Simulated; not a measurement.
## SO2: single-point calculation

The run: single-point calculation of SO2 (6 atoms in the cell). Method and program: DFT, PBEsol, all-electron LAPW, scalar-relativistic, no spin polarisation.

It belongs to a series of runs on one base structure; here: reactant 2, LAPW.

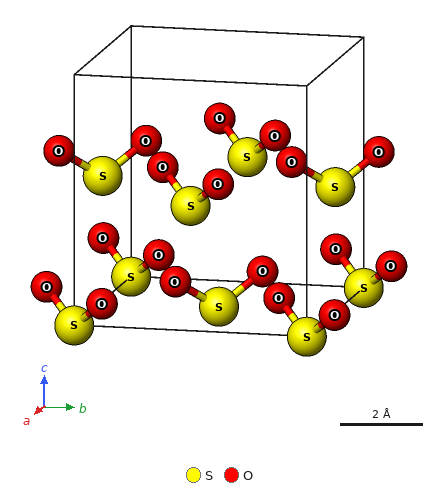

*The input geometry (ball-and-stick view of the cell 2 times as large as that of the calculation, set on its symmetry axes, seen slightly off an axis).*

Near neighbours in the crystal (not all of them lie inside the picture): S has 2 O at 1.45 Å; O has 1 S at 1.45 Å.

Results in brief:

| quantity | value |
| --- | --- |
| outcome | converged |
| space group (tolerance 0.01 Å) | Aea2 (41) |
| electrons in bands (core shells apart) | 60 |
| free energy | −29854.3469 eV |
| Fermi energy | 1.467 eV |
| gap on the k-point mesh | 2.70 eV |
| pressure | −0.06 GPa |
| largest force (length of the vector) | 0.037 eV/Å |
| hardware | 2 threads of Intel Xeon @ 2.50GHz (Skylake/Cascade Lake), 64 GiB of memory available, shared host |
| wall time | 3.5 min (CPU time 7 min) |
| peak memory | 1.2 GiB |

The input:
```yaml
crystal:
  lattice:
    - [6.077393385, 0.0, 0.0]
    - [0.0, 2.9490687716, 3.1545545059]
    - [0.0, -2.9490687716, 3.1545545059]
  atoms:
    - { symbol: S, position: [0.0, -0.0015649631, -0.0015649631] }
    - { symbol: S, position: [0.5, 0.4984350369, 0.4984350369] }
    - { symbol: O, position: [0.1391605938, 0.2719533131, 0.96561165] }
    - { symbol: O, position: [0.8608394062, 0.96561165, 0.2719533131] }
    - { symbol: O, position: [0.3608394062, 0.7719533131, 0.46561165] }
    - { symbol: O, position: [0.6391605938, 0.46561165, 0.7719533131] }
kpoints:
  mp_grid: { grid: [4, 6, 6] }
scf:
  occupations: { method: fermi_dirac, width: 0.02 }
hamiltonian:
  xc: pbesol
  pseudopotentials: { kind: all_electron, lapw: { basis_error: 0.0005 } }
output:
  forces: true
  stress: true
  eigenvalues: true
```

Launch command:
```bash
dft run input.yaml --threads 2 --pin off --max-ram 5120MiB --backend cpu --events-out ev --progress --plain --runs-dir out
```

Output:
```
LAPW: plane waves up to 13.943 Å⁻¹, error target 5.0e-4 eV per atom; small_component_spin mean_spin; O in spheres of 0.695 Å, 8 of its electrons in bands, Dirac shells []; S in spheres of 0.757 Å, 14 of its electrons in bands, Dirac shells [] (how accurate: hamiltonian.pseudopotentials.lapw.basis_error, Limitations)
Engine: dft, x86_64-unknown-linux-gnu
Pseudopotentials: kind: all_electron
Pseudopotential: S, LAPW, valence charge 14, lapw/all_electron/scalar/gaussian/S, Koelling and Harmon's equation, gaussian nucleus
Pseudopotential: O, LAPW, valence charge 8, lapw/all_electron/scalar/gaussian/O, Koelling and Harmon's equation, gaussian nucleus
Functional definition: PBEsol
  exchange = pbesol_x
  correlation = pbesol_c
Crystal: 6 atoms, lattice volume = 113.076 Å³
Basis set: ecut = 740.6509447542952 eV, 5193 PW (Γ), exchange–correlation at level 2
Bands: 36, of which v1, the nominal top of the filled ones, is band 30 counted from 1 (29 counted from 0)
Symmetry: 4 space group operations
Space group: Aea2 (ITA 41), of the structure as read, at distance tolerance 4.8e-5 Å
k-points: 39 of 144 (time reversal used)
Non-local potential: S, projectors of the file, none
Non-local potential: O, projectors of the file, none
Initial density: superposition of atomic densities (chi_scale 0.1, normalization cell, long waves kept (reshape's long-wave potential 0.02 eV rms))
Initial wavefunctions: plane waves of lowest kinetic energy (no species holds an atomic orbital)
Functional: x = pbesol(κ = 0.804, μ = 0.12345679012345678), c = pbesol(β = 0.046)
iter 1 solved again at ethr=2.64e-2 eV; its pass at ethr=1.00e-1 eV (dr2=1.58e1 eV) is discarded
SCF iter   1: F=—  HF=-29859.399420 eV  |F-HF|=—  |Δ(HF+E_count)|=         —  Δρ=1.14e-1  dr2=1.57e1  ethr=2.64e-2  ⟨swp⟩=2.0  Hψ=9906  notcnv=0
preconditioner: auto → Resta (q_TF=auto, 2.455 Å⁻¹)  ε∞=3.0  [insulator: Δε(μ)=3.656 eV  Ē_g=14.925 eV  σ=0.020 eV  W_gap=1.00  n_scr=28 (ndim 8)  ℏωp=21.0 eV  f_vac=0.237  D(μ)=0.00/eV (n_scr^D=0)  ε∞_Penn≈3.0]
iter 2 solved again at ethr=1.34e-3 eV; its pass at ethr=2.62e-2 eV (dr2=8.02e-1 eV) is discarded
SCF iter   2: F=—  HF=-29854.862577 eV  |F-HF|=—  |Δ(HF+E_count)|=    4.54e0  Δρ=3.85e-2  dr2=8.01e-1  ethr=1.34e-3  ⟨swp⟩=2.0  Hψ=7567  notcnv=0
SCF iter   3: F=—  HF=-29854.416361 eV  |F-HF|=—  |Δ(HF+E_count)|=   4.46e-1  Δρ=1.87e-2  dr2=2.72e-1  ethr=1.33e-3  ⟨swp⟩=3.0  Hψ=4368  notcnv=0
SCF iter   4: F=—  HF=-29854.345566 eV  |F-HF|=—  |Δ(HF+E_count)|=         —  Δρ=2.63e-3  dr2=6.43e-3  ethr=4.54e-4  ⟨swp⟩=3.0  Hψ=4443  notcnv=0
the basis was enlarged: its passes take 1.6 MiB over the memory plan, 2 of 2 planned eigensolver slots
SCF iter   5: F=—  HF=-29854.346581 eV  |F-HF|=—  |Δ(HF+E_count)|=   1.01e-3  Δρ=5.34e-4  dr2=2.00e-4  ethr=1.07e-5  ⟨swp⟩=3.0  Hψ=3668  notcnv=0
SCF iter   6: F=—  HF=-29854.346879 eV  |F-HF|=—  |Δ(HF+E_count)|=   2.98e-4  Δρ=2.00e-4  dr2=6.69e-5  ethr=3.33e-7  ⟨swp⟩=3.0  Hψ=3890  notcnv=0
SCF iter   7: F=—  HF=-29854.346903 eV  |F-HF|=—  |Δ(HF+E_count)|=   2.37e-5  Δρ=4.86e-5  dr2=3.63e-6  ethr=1.11e-7  ⟨swp⟩=3.0  Hψ=3901  notcnv=0
SCF iter   8: F=—  HF=-29854.346906 eV  |F-HF|=—  |Δ(HF+E_count)|=   3.33e-6  Δρ=7.67e-6  dr2=1.14e-7  ethr=6.05e-9  ⟨swp⟩=3.0  Hψ=3996  notcnv=0
SCF iter   9: F=-29854.346907 eV  HF=-29854.346907 eV  |F-HF|=1.79e-8  |Δ(HF+E_count)|=   3.35e-7  Δρ=1.75e-6  dr2=5.11e-9  ethr=1.89e-10  ⟨swp⟩=3.0  Hψ=3965  notcnv=0
SCF 1 converged in 9 iterations: F = -29854.346907 eV  dr2 = 5.11e-9
SCF converged after 9 iterations
Free energy (F): -29854.346907 eV
Harris-Foulkes:  -29854.346907 eV  (|F-HF|=1.79e-8)
Internal energy: -29854.346907 eV  (E = F + TS)
E sigma→0 (E₀):  -29854.346907 eV
Fermi energy:    1.467287 eV
--- Per-component energies (eV) ---
  E_band       = -6918.024068
  E_kinetic    = 29927.859985
  E_xc         = -2258.543156
  E_electrostatic = -57523.663736  (all electrons and nuclei)
  E_smearing   = -0.000000  (= −TS)
  E_closure    = 0.000000  (closes the sum)
  E_atoms      = -29818.405285  (free atoms, spherical and without spin; not in F)
  Σ components = -29854.346907   (vs F -29854.346907, Δ=0.00e0)
  Basis errors (estimates in eV, not in F): energy 3.0e-4 per atom: plane waves 2.8e-4 (1.8e-4 summed), levels above the bands 3.9e-182, relativity 4.3e-8, radial functions 1.7e-5, core shells 2.7e-11; eigenvalues (radial functions only) 1.1e-6; not estimated: angular momenta, meshes, grids; target (lapw.basis_error) 5.0e-4; muffin-tin radii O 0.695 Å, S 0.757 Å
--- Forces (eV/Å), atoms counted from 1 ---
  atom   1  S     -0.00000000     0.00000000     0.03717621
  atom   2  S      0.00000000     0.00000000     0.03717621
  atom   3  O     -0.01092321    -0.01117608    -0.01858803
  atom   4  O      0.01092321     0.01117608    -0.01858803
  atom   5  O      0.01092321    -0.01117608    -0.01858803
  atom   6  O     -0.01092321     0.01117608    -0.01858803
  max |Σ_I F_I| component: 3.11e-7 eV/Å
--- Stress (GPa, compression-positive) ---
       -0.064169      -0.000000      -0.000000
       -0.000000      -0.074338      -0.000000
       -0.000000      -0.000000      -0.034805
  P = ⅓ Tr σ = -0.0578 GPa (-0.578 kbar)
--- Band table (eV; the first three rows and the last of 39) ---
  k-point 0: bands = ["-502.7949", "-502.7949", "-502.7949", "-502.7949", "-205.9487", "-205.9487", "-151.1360", "-151.1360", "-151.0567", "-151.0567", "-150.9442", "-150.9442", "-21.1751", "-20.9874", "-18.6050", "-18.5494", "-8.3217", "-7.8292", "-5.1016", "-4.8967", "-4.5288", "-4.3799", "-4.2521", "-4.0766", "-2.2140", "-1.4561", "-1.1812", "-0.9853", "-0.9763", "-0.5121", "2.8176", "3.1754", "7.0643", "8.0569", "8.8848", "9.6216"]
  k-point 1: bands = ["-502.7949", "-502.7949", "-502.7949", "-502.7949", "-205.9487", "-205.9487", "-151.1360", "-151.1360", "-151.0567", "-151.0567", "-150.9442", "-150.9442", "-21.1567", "-20.9935", "-18.6038", "-18.5563", "-8.3508", "-7.9393", "-5.0558", "-4.8858", "-4.6016", "-4.5168", "-4.1485", "-4.0106", "-2.1085", "-1.4865", "-1.1877", "-1.0954", "-0.7729", "-0.4715", "2.9057", "3.1908", "7.1326", "8.0826", "8.6800", "9.4711"]
  k-point 2: bands = ["-502.7949", "-502.7949", "-502.7949", "-502.7949", "-205.9487", "-205.9487", "-151.1360", "-151.1360", "-151.0567", "-151.0567", "-150.9442", "-150.9442", "-21.1101", "-21.0152", "-18.5993", "-18.5725", "-8.3878", "-8.1653", "-4.9816", "-4.8888", "-4.6665", "-4.6378", "-4.0523", "-3.9639", "-1.9044", "-1.5829", "-1.1931", "-1.1440", "-0.5285", "-0.3927", "3.1226", "3.2540", "7.3437", "8.1818", "8.1940", "8.9518"]
  k-point 38: bands = ["-502.7949", "-502.7949", "-502.7949", "-502.7949", "-205.9487", "-205.9487", "-151.1360", "-151.1360", "-151.0567", "-151.0567", "-150.9442", "-150.9442", "-21.0302", "-21.0302", "-18.6005", "-18.6005", "-8.5495", "-8.5495", "-5.0475", "-5.0475", "-4.4949", "-4.4949", "-4.1266", "-4.1266", "-1.7428", "-1.7428", "-1.0373", "-1.0373", "-0.0053", "-0.0053", "3.5372", "3.5372", "7.4581", "7.4581", "8.1577", "8.1577"]
```
